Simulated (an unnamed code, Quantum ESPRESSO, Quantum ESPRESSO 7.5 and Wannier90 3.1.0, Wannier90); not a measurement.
## straight C chain, spacing 1.28 Å: Wannier functions and conductance

Wanted: localised orbitals and the quantum conductance of this wire: straight C chain, spacing 1.28 Å.

Main program and level: Quantum ESPRESSO 7.5 and Wannier90 3.1.0; plane-wave DFT, PBEsol, GBRV ultrasoft pseudopotentials (cross-check by the unnamed code with PAW datasets).

## 1. The structure

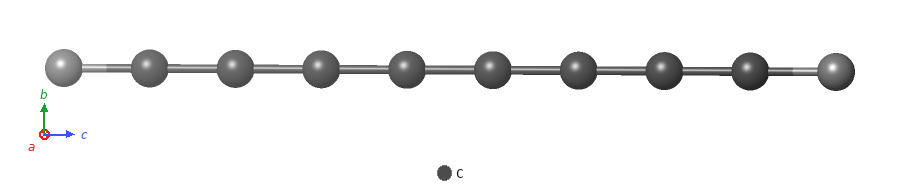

The cell as given, from the side, with the c axis across the page (carbon dark grey). 1×1×7 cells are drawn. Some periodic images of atoms are drawn too.

The cell holds 1 atom: 1 C. Its edges and angles: a = 8.000 Å, b = 8.000 Å, c = 1.280 Å, α = 90.0°, β = 90.0°, γ = 90.0°. Vacuum lies along a and b. The structure's axis is c.

## 2. Self-consistent run

File scf.in:

```
&control
  prefix = 'scf'
  outdir = './out'
  pseudo_dir = './pseudo'
  calculation = 'scf'
  tprnfor = .true.
/
&system
  ibrav = 0
  nat = 1
  ntyp = 1
  ecutwfc = 34
  ecutrho = 170
  occupations = 'smearing'
  smearing = 'mv'
  degauss = 0.005
/
&electrons
  conv_thr = 1e-07
  mixing_beta = 0.4
  electron_maxstep = 120
  mixing_mode = 'local-TF'
/
ATOMIC_SPECIES
  C   12.0110  c_pbesol_v1.2.uspp.F.UPF
CELL_PARAMETERS angstrom
  8.00000000000000 0.00000000000000 0.00000000000000
  0.00000000000000 8.00000000000000 0.00000000000000
  0.00000000000000 0.00000000000000 1.28000000000000
ATOMIC_POSITIONS crystal
  C   0.000000000000 0.000000000000 0.000000000000
K_POINTS automatic
  1 1 56 0 0 0
```

Command:

```bash
$ OMP_NUM_THREADS=1 mpirun -n 4 pw.x -nk 4 -in scf.in > scf.out
```

What it wrote:

```text
Program PWSCF v.7.5 starts
[citation notice left out]

     Parallel version (MPI & OpenMP), running on       4 processor cores
     Number of MPI processes:                 4
     Threads/MPI process:                     1

     MPI processes distributed on     1 nodes
[...]
Current dimensions of program PWSCF are:
     Max number of different atomic species (ntypx) = 10
     Max number of k-points (npk) =  40000
     Max angular momentum in pseudopotentials (lmaxx) =  4
     Message from routine setup:
     using ibrav=0 with symmetry is DISCOURAGED, use correct ibrav instead

     K-points division:     npool     =       4
     Subspace diagonalization in iterative solution of the eigenvalue problem:
     a serial algorithm will be used

     G-vector sticks info
     --------------------
     sticks:   dense  smooth     PW     G-vecs:    dense   smooth      PW
     Sum        3093    2469    933                20471    14917    3393

     Using Slab Decomposition

     bravais-lattice index     =            0
     lattice parameter (alat)  =      15.1178  a.u.
     unit-cell volume          =     552.8236 (a.u.)^3
     number of atoms/cell      =            1
     number of atomic types    =            1
     number of electrons       =         4.00
     number of Kohn-Sham states=            6
     kinetic-energy cutoff     =      34.0000  Ry
     charge density cutoff     =     170.0000  Ry
     scf convergence threshold =      1.0E-07
     mixing beta               =       0.4000
     number of iterations used =            8  local-TF  mixing
     Exchange-correlation= SLA  PW   PSX  PSC
                           (   1   4  10   8   0   0   0)

     celldm(1)=  15.117809  celldm(2)=   0.000000  celldm(3)=   0.000000
     celldm(4)=   0.000000  celldm(5)=   0.000000  celldm(6)=   0.000000

     crystal axes: (cart. coord. in units of alat)
               a(1) = (   1.000000   0.000000   0.000000 )
               a(2) = (   0.000000   1.000000   0.000000 )
               a(3) = (   0.000000   0.000000   0.160000 )

     reciprocal axes: (cart. coord. in units 2 pi/alat)
               b(1) = (  1.000000  0.000000  0.000000 )
               b(2) = (  0.000000  1.000000  0.000000 )
               b(3) = (  0.000000  0.000000  6.250000 )

     PseudoPot. # 1 for C  read from file:
     ./pseudo/c_pbesol_v1.2.uspp.F.UPF
     Pseudo is Ultrasoft + core correction, Zval =  4.0
     Generated by new atomic code, or converted to UPF format
     Using radial grid of  721 points,  4 beta functions with:
                l(1) =   0
                l(2) =   0
                l(3) =   1
                l(4) =   1
     Q(r) pseudized with  8 coefficients,  rinner =    1.100   1.100   1.100

     atomic species   valence    mass     pseudopotential
     C                 4.00    12.01100     C ( 1.00)

     16 Sym. Ops., with inversion, found

   Cartesian axes

     site n.     atom                  positions (alat units)
         1        C      tau(   1) = (   0.0000000   0.0000000   0.0000000  )

     number of k points=    29  Marzari-Vanderbilt smearing, width (Ry)=  0.0050
                       cart. coord. in units 2pi/alat
        k(    1) = (   0.0000000   0.0000000   0.0000000), wk =   0.0357143
        k(    2) = (   0.0000000   0.0000000   0.1116071), wk =   0.0714286
        k(    3) = (   0.0000000   0.0000000   0.2232143), wk =   0.0714286
        k(    4) = (   0.0000000   0.0000000   0.3348214), wk =   0.0714286
        k(    5) = (   0.0000000   0.0000000   0.4464286), wk =   0.0714286
        k(    6) = (   0.0000000   0.0000000   0.5580357), wk =   0.0714286
        k(    7) = (   0.0000000   0.0000000   0.6696429), wk =   0.0714286
        k(    8) = (   0.0000000   0.0000000   0.7812500), wk =   0.0714286
        k(    9) = (   0.0000000   0.0000000   0.8928571), wk =   0.0714286
        k(   10) = (   0.0000000   0.0000000   1.0044643), wk =   0.0714286
[...]
k(   29) = (   0.0000000   0.0000000  -3.1250000), wk =   0.0357143

     Dense  grid:    20471 G-vectors     FFT dimensions: (  64,  64,  12)

     Smooth grid:    14917 G-vectors     FFT dimensions: (  60,  60,   9)

     Estimated max dynamical RAM per process >      22.58 MB

     Estimated total dynamical RAM >      75.31 MB

     Initial potential from superposition of free atoms

     starting charge       4.0000, renormalised to       4.0000

     negative rho (up, down):  2.365E-06 0.000E+00
     Starting wfcs are    4 randomized atomic wfcs +    2 random wfcs

     total cpu time spent up to now is        1.2 secs

     per-process dynamical memory:    16.2 Mb

     Self-consistent Calculation

     iteration #  1     ecut=    34.00 Ry     beta= 0.40
     Davidson diagonalization with overlap
     ethr =  1.00E-02,  avg # of iterations =  5.9

     negative rho (up, down):  1.141E-07 0.000E+00

     total cpu time spent up to now is        1.6 secs

     total energy              =     -11.42529113 Ry
     estimated scf accuracy    <       0.13519928 Ry

     iteration #  2     ecut=    34.00 Ry     beta= 0.40
[...]
total energy              =     -11.38362540 Ry
     estimated scf accuracy    <       0.07185762 Ry

     iteration #  3     ecut=    34.00 Ry     beta= 0.40
[...]
total energy              =     -11.39448432 Ry
     estimated scf accuracy    <       0.00475684 Ry

     iteration #  4     ecut=    34.00 Ry     beta= 0.40
[...]
total energy              =     -11.39264938 Ry
     estimated scf accuracy    <       0.00356203 Ry

     iteration #  5     ecut=    34.00 Ry     beta= 0.40
[...]
negative rho (up, down):  7.056E-04 0.000E+00

[...]
total energy              =     -11.39345681 Ry
     estimated scf accuracy    <       0.00044863 Ry

     iteration #  6     ecut=    34.00 Ry     beta= 0.40
[...]
negative rho (up, down):  3.777E-04 0.000E+00

[...]
total energy              =     -11.39348524 Ry
     estimated scf accuracy    <       0.00015187 Ry

     iteration #  7     ecut=    34.00 Ry     beta= 0.40
[...]
negative rho (up, down):  1.898E-04 0.000E+00

[...]
total energy              =     -11.39354945 Ry
     estimated scf accuracy    <       0.00000628 Ry

     iteration #  8     ecut=    34.00 Ry     beta= 0.40
[...]
negative rho (up, down):  1.202E-04 0.000E+00

[...]
total energy              =     -11.39355022 Ry
     estimated scf accuracy    <       0.00000031 Ry

     iteration #  9     ecut=    34.00 Ry     beta= 0.40
[...]
negative rho (up, down):  1.045E-04 0.000E+00

[...]
total energy              =     -11.39355026 Ry
     estimated scf accuracy    <       0.00000019 Ry

     iteration # 10     ecut=    34.00 Ry     beta= 0.40
[...]
negative rho (up, down):  1.061E-04 0.000E+00

[...]
End of self-consistent calculation

          k = 0.0000 0.0000 0.0000 (  1865 PWs)   bands (ev):

   -20.1993  -9.3482  -9.3482   0.2077   2.2774   2.6195

          k = 0.0000 0.0000 0.1116 (  1857 PWs)   bands (ev):

   -20.1828  -9.3205  -9.3205   0.2359   2.3066   2.6486

          k = 0.0000 0.0000 0.2232 (  1861 PWs)   bands (ev):

   -20.1333  -9.2376  -9.2376   0.3202   2.3946   2.7357

          k = 0.0000 0.0000 0.3348 (  1853 PWs)   bands (ev):

   -20.0510  -9.0995  -9.0995   0.4608   2.5407   2.8810

          k = 0.0000 0.0000 0.4464 (  1861 PWs)   bands (ev):

   -19.9365  -8.9063  -8.9063   0.6573   2.7461   3.0844

          k = 0.0000 0.0000 0.5580 (  1877 PWs)   bands (ev):

   -19.7901  -8.6581  -8.6581   0.9095   3.0092   3.3458

[...]
the Fermi energy is    -4.0025 ev

!    total energy              =     -11.39355025 Ry
     estimated scf accuracy    <          4.7E-09 Ry
     smearing contrib. (-TS)   =      -0.00011721 Ry
     internal energy E=F+TS    =     -11.39343305 Ry

     The total energy is F=E-TS. E is the sum of the following terms:
     one-electron contribution =     -27.36171957 Ry
     hartree contribution      =      14.09690970 Ry
     xc contribution           =      -3.50131992 Ry
     ewald contribution        =       5.37269675 Ry

     convergence has been achieved in  10 iterations

     negative rho (up, down):  1.061E-04 0.000E+00

     Forces acting on atoms (cartesian axes, Ry/au):

     atom    1 type  1   force =     0.00000000    0.00000000    0.00000000

     Total force =     0.000000     Total SCF correction =     0.000000

[...]
=------------------------------------------------------------------------------=
   JOB DONE.
=------------------------------------------------------------------------------=
```

Run time: 4.5 s. Hardware: 4 MPI ranks of AMD EPYC 7R43, shared host; peak memory 0.25 GiB; 16 s of CPU time.

Numbers from this step:

```
free energy  : -155.0171 eV
Fermi energy : -4.003 eV
```

The run needed 10 iterations to bring the estimated error under 1e-07 Ry.

## 3. Full uniform mesh without symmetry

Wannier90 needs the states on a whole uniform mesh, listed point by point, without symmetry.

File nscf.in:

```
&control
  prefix = 'nscf'
  outdir = './out'
  pseudo_dir = './pseudo'
  calculation = 'nscf'
/
&system
  ibrav = 0
  nat = 1
  ntyp = 1
  ecutwfc = 34
  ecutrho = 170
  occupations = 'smearing'
  smearing = 'mv'
  degauss = 0.005
  nosym = .true.
  noinv = .true.
  nbnd = 26
/
&electrons
  conv_thr = 1e-08
  mixing_beta = 0.4
  electron_maxstep = 120
  mixing_mode = 'local-TF'
  diago_full_acc = .true.
/
ATOMIC_SPECIES
  C   12.0110  c_pbesol_v1.2.uspp.F.UPF
CELL_PARAMETERS angstrom
  8.00000000000000 0.00000000000000 0.00000000000000
  0.00000000000000 8.00000000000000 0.00000000000000
  0.00000000000000 0.00000000000000 1.28000000000000
ATOMIC_POSITIONS crystal
  C   0.000000000000 0.000000000000 0.000000000000
K_POINTS crystal
28
  0.0000000000 0.0000000000 0.0000000000 0.0357142857
  0.0000000000 0.0000000000 0.0357142857 0.0357142857
  0.0000000000 0.0000000000 0.0714285714 0.0357142857
  0.0000000000 0.0000000000 0.1071428571 0.0357142857
  0.0000000000 0.0000000000 0.1428571429 0.0357142857
  0.0000000000 0.0000000000 0.1785714286 0.0357142857
  0.0000000000 0.0000000000 0.2142857143 0.0357142857
  0.0000000000 0.0000000000 0.2500000000 0.0357142857
  0.0000000000 0.0000000000 0.2857142857 0.0357142857
  0.0000000000 0.0000000000 0.3214285714 0.0357142857
  0.0000000000 0.0000000000 0.3571428571 0.0357142857
  0.0000000000 0.0000000000 0.3928571429 0.0357142857
  0.0000000000 0.0000000000 0.4285714286 0.0357142857
  0.0000000000 0.0000000000 0.4642857143 0.0357142857
  0.0000000000 0.0000000000 0.5000000000 0.0357142857
  0.0000000000 0.0000000000 0.5357142857 0.0357142857
  0.0000000000 0.0000000000 0.5714285714 0.0357142857
  0.0000000000 0.0000000000 0.6071428571 0.0357142857
  0.0000000000 0.0000000000 0.6428571429 0.0357142857
  0.0000000000 0.0000000000 0.6785714286 0.0357142857
  0.0000000000 0.0000000000 0.7142857143 0.0357142857
  0.0000000000 0.0000000000 0.7500000000 0.0357142857
  0.0000000000 0.0000000000 0.7857142857 0.0357142857
  0.0000000000 0.0000000000 0.8214285714 0.0357142857
  0.0000000000 0.0000000000 0.8571428571 0.0357142857
  0.0000000000 0.0000000000 0.8928571429 0.0357142857
  0.0000000000 0.0000000000 0.9285714286 0.0357142857
  0.0000000000 0.0000000000 0.9642857143 0.0357142857
```

Command:

```bash
$ cp -r out/scf.save out/nscf.save
$ cp out/scf.xml out/nscf.xml
$ OMP_NUM_THREADS=1 mpirun -n 4 pw.x -nk 1 -in nscf.in > nscf.out
```

What it wrote:

```text
[banner, memory and clock lines left out]
Program PWSCF v.7.5 starts
[citation notice left out]

[...]
bravais-lattice index     =            0
     lattice parameter (alat)  =      15.1178  a.u.
     unit-cell volume          =     552.8236 (a.u.)^3
     number of atoms/cell      =            1
     number of atomic types    =            1
     number of electrons       =         4.00
     number of Kohn-Sham states=           26
     kinetic-energy cutoff     =      34.0000  Ry
     charge density cutoff     =     170.0000  Ry
     Exchange-correlation= SLA  PW   PSX  PSC
                           (   1   4  10   8   0   0   0)

[...]
PseudoPot. # 1 for C  read from file:
     ./pseudo/c_pbesol_v1.2.uspp.F.UPF
     Pseudo is Ultrasoft + core correction, Zval =  4.0
     Generated by new atomic code, or converted to UPF format
     Using radial grid of  721 points,  4 beta functions with:
                l(1) =   0
                l(2) =   0
                l(3) =   1
                l(4) =   1
     Q(r) pseudized with  8 coefficients,  rinner =    1.100   1.100   1.100

     atomic species   valence    mass     pseudopotential
     C                 4.00    12.01100     C ( 1.00)

     No symmetry found

[...]
number of k points=    28  Marzari-Vanderbilt smearing, width (Ry)=  0.0050
[...]
Dense  grid:    20471 G-vectors     FFT dimensions: (  64,  64,  12)

     Smooth grid:    14917 G-vectors     FFT dimensions: (  60,  60,   9)

     The potential is recalculated from file :
     ./out/nscf.save/charge-density

     negative rho (up, down):  1.061E-04 0.000E+00
     Starting wfcs are    4 randomized atomic wfcs +   22 random wfcs

     Band Structure Calculation
     Davidson diagonalization with overlap

     ethr =  2.50E-10,  avg # of iterations = 30.0

     End of band structure calculation

          k = 0.0000 0.0000 0.0000 (  1865 PWs)   bands (ev):

   -20.1980  -9.3471  -9.3471   0.2078   2.2767   2.6198   2.6198   3.2611
     3.7345   5.1337   5.1337   6.1060   7.2380   9.3990   9.7082   9.7082
    10.3933  11.5339  11.5964  11.5964  11.6693  13.3460  13.3460  15.5939
    16.6846  17.4926

          k = 0.0000 0.0000 0.2232 (  1861 PWs)   bands (ev):

   -20.1319  -9.2365  -9.2365   0.3203   2.3938   2.7361   2.7361   3.3713
     3.8516   5.2501   5.2501   6.2125   7.3551   9.5161   9.8247   9.8247
    10.5062  11.6510  11.7134  11.7134  11.7864  13.4604  13.4604  15.6740
    16.8016  17.6096

[...]
the Fermi energy is    -4.0014 ev
     (compare with:    -4.0025 eV, computed in scf)

[...]
```

Run time: 7.7 s. Hardware: 4 MPI ranks; peak memory 0.2 GiB; 29 s of CPU time.

This step gave:

- Fermi energy: -4.001 eV

The program's own clock; routines nest. Time by routine:

| routine | wall time (s) | calls |
| --- | --- | --- |
| PWSCF | 6.7 | 1 |
| electrons | 5.93 | 1 |
| c_bands | 5.93 | 1 |
| cegterg | 5.64 | 56 |
| h_psi | 4.13 | 925 |
| vloc_psi | 3.99 | 925 |
| fftw | 3.7 | 26088 |
| cdiaghg | 0.74 | 869 |
| init_run | 0.59 | 1 |
| potinit | 0.3 | 1 |
| ffts | 0.29 | 1 |
| interpolate | 0.29 | 1 |
| hinit0 | 0.26 | 1 |
| fft | 0.22 | 13 |

## 4. Neighbour list from wannier90 -pp, with dis_win_max − E_F = 9.0

A first try, with customary settings: the .win file sets projections and windows, and states in the frozen window are kept exactly.

File wan_try.win:

```
num_wann = 4
num_bands = 26
num_iter = 200
num_print_cycles = 20
conv_tol = 1e-8
conv_window = 5
guiding_centres = true
dis_num_iter = 1500
dis_conv_tol = 1e-8
dis_win_min = -15.0025
dis_win_max = 4.9975
dis_froz_max = -2.5025
search_shells = 120
fermi_energy = -4.0025

transport = true
transport_mode = bulk
one_dim_axis = z
dist_cutoff = 17.82
dist_cutoff_mode = one_dim
tran_win_min = -4.0
tran_win_max = 2.0
tran_energy_step = 0.02

bands_plot = true
bands_num_points = 96
begin kpoint_path
G 0.0 0.0 0.0 Z 0.0 0.0 0.5
end kpoint_path

begin projections
C:s;p
end projections

begin unit_cell_cart
ang
  8.0000000000 0.0000000000 0.0000000000
  0.0000000000 8.0000000000 0.0000000000
  0.0000000000 0.0000000000 1.2800000000
end unit_cell_cart

begin atoms_frac
  C  0.0000000000 0.0000000000 0.0000000000
end atoms_frac

mp_grid = 1 1 28
begin kpoints
  0.0 0.0 0.0000000000
  0.0 0.0 0.0357142857
  0.0 0.0 0.0714285714
  0.0 0.0 0.1071428571
  0.0 0.0 0.1428571429
  0.0 0.0 0.1785714286
  0.0 0.0 0.2142857143
  0.0 0.0 0.2500000000
  0.0 0.0 0.2857142857
  0.0 0.0 0.3214285714
  0.0 0.0 0.3571428571
  0.0 0.0 0.3928571429
  0.0 0.0 0.4285714286
  0.0 0.0 0.4642857143
  0.0 0.0 0.5000000000
  0.0 0.0 0.5357142857
  0.0 0.0 0.5714285714
  0.0 0.0 0.6071428571
  0.0 0.0 0.6428571429
  0.0 0.0 0.6785714286
  0.0 0.0 0.7142857143
  0.0 0.0 0.7500000000
  0.0 0.0 0.7857142857
  0.0 0.0 0.8214285714
  0.0 0.0 0.8571428571
  0.0 0.0 0.8928571429
  0.0 0.0 0.9285714286
  0.0 0.0 0.9642857143
end kpoints
```

Command:

```bash
$ OMP_NUM_THREADS=1 wannier90.x -pp wan_try > wan_try.pp.log
```

## 5. Overlaps and projections

The same post-processing, on the changed run.

File wan_try.p2w.in:

```
&inputpp
  prefix = 'nscf'
  outdir = './out'
  seedname = 'wan_try'
  write_mmn = .true.
  write_amn = .true.
  write_unk = .false.
/
```

Command:

```bash
$ OMP_NUM_THREADS=1 mpirun -n 4 pw2wannier90.x -in wan_try.p2w.in > wan_try.p2w.out
```

Wall time 4 s (4 MPI ranks); peak memory 0.18 GiB; 15 s of CPU time.

[end of part 1 of 6]

[Logs are printed without paths, hosts, clocks, repeated set-up lines and the standing remarks that a program may print on its own settings, such as how far it seeks lower states.]

[Hosts, paths, dates, database ids (printed as entryN), source tags and the programs' standing remarks are cut or masked in the printed files.]

[Maps of the electrostatic potential energy from the unnamed code leave out the sawtooth potential of an applied field or a dipole correction, so their vacuum need not be flat; planar profiles and work functions include it.]
